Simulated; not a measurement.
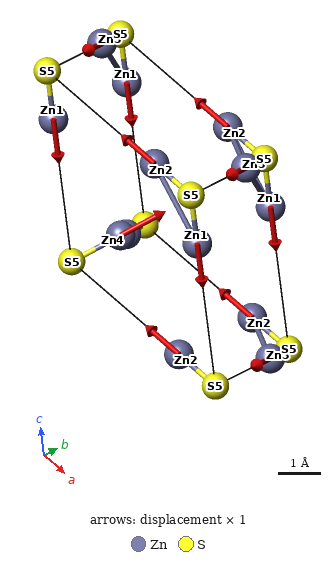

This is a relaxation of crystalline Zn₄S (a generated structure, set up in I-43m) (coarse preliminary run). The starting structure is drawn; red arrows show the displacements (the part carried along by the change of the cell is left out), at their true length.

Style: ball-and-stick. Shown: the cell of the calculation, slightly off an axis.

Theory: DFT PBE, scalar-relativistic, plane waves, PAW.

Input file:
```yaml
crystal:
  lattice:
    - [-3.01526151, 3.01526151, 3.01526151]
    - [3.01526151, -3.01526151, 3.01526151]
    - [3.01526151, 3.01526151, -3.01526151]
  atoms:
    - { symbol: Zn, position: [0.0, 0.0, 0.74631286] }
    - { symbol: Zn, position: [0.74631286, 0.0, 0.0] }
    - { symbol: Zn, position: [0.0, 0.74631286, 0.0] }
    - { symbol: Zn, position: [0.25368714, 0.25368714, 0.25368714] }
    - { symbol: S, position: [0.0, 0.0, 0.0] }
basis:
  ecutwfc: 420
kpoints:
  mp_grid: { grid: [4, 4, 4] }
hamiltonian:
  xc: pbe
scf:
  occupations: { method: gaussian, width: 0.1 }
  lower_state_search: "off"
output:
  forces: true
  stress: true
  eigenvalues: true
relax:
  adjacent_minimum: "off"
  f_tol: 0.04
  max_steps: 70
  cell: { stress_tol: 0.4 }
```

Run as
```bash
dft run input.yaml --threads 1 --pin off --max-ram 2560MiB --backend cpu --events-out ev --progress --plain --runs-dir out
```

Which element moves most?

Answer. Zinc: up to 1.24 Å, against 0.00 Å for sulfur.

Describe the change and its energy.

Answer. Over 9 accepted moves (10 points after the start) the energy falls by 81.909 eV per cell of the calculation. Largest force component: 48 eV/Å at the start, 0.00068 eV/Å at the end. Pressure: 205.06 GPa at the start and −0.28 GPa at the end. The SCF was repeated once at an unchanged geometry on a basis and grid sized afresh for the cell, which shifted the energy by 4.4 meV per cell of the calculation at most. The largest moves relative to the cell, 1.24 Å, are those of Zn1, Zn2, Zn3 and Zn4. Zn4 goes along [1 1 1]. S stays in place. Cell: a = b = c 5.223 → 5.024 Å (−3.8 %). Volume −11.0 %. Near-neighbour distances that change, for instance: Zn1–Zn2 2.164 → 4.101 Å, Zn1–S5 3.898 → 2.512 Å, Zn1–S5 (another image) 1.325 → 2.511 Å. New near contacts form: Zn1–S5 (3.90 → 2.51 Å), Zn2–S5 (3.90 → 2.51 Å), Zn3–S5 (3.90 → 2.51 Å), Zn4–S5 (3.90 → 2.51 Å). Near contacts open: Zn1–Zn2 (2.16 → 4.10 Å), Zn1–Zn3 (2.16 → 4.10 Å), Zn1–Zn4 (2.16 → 4.10 Å), Zn2–Zn3 (2.16 → 4.10 Å). The space group (tolerance 0.01 Å) goes from I-43m (No. 217) to Im-3m (No. 229).

Timing: the PBE cell relaxation behind this (5 atoms in its input) took 41 s of wall time on one thread of Intel Xeon at 2.7 GHz, with a peak memory of 0.37 GiB. The host was shared with other jobs. The program was a development build.
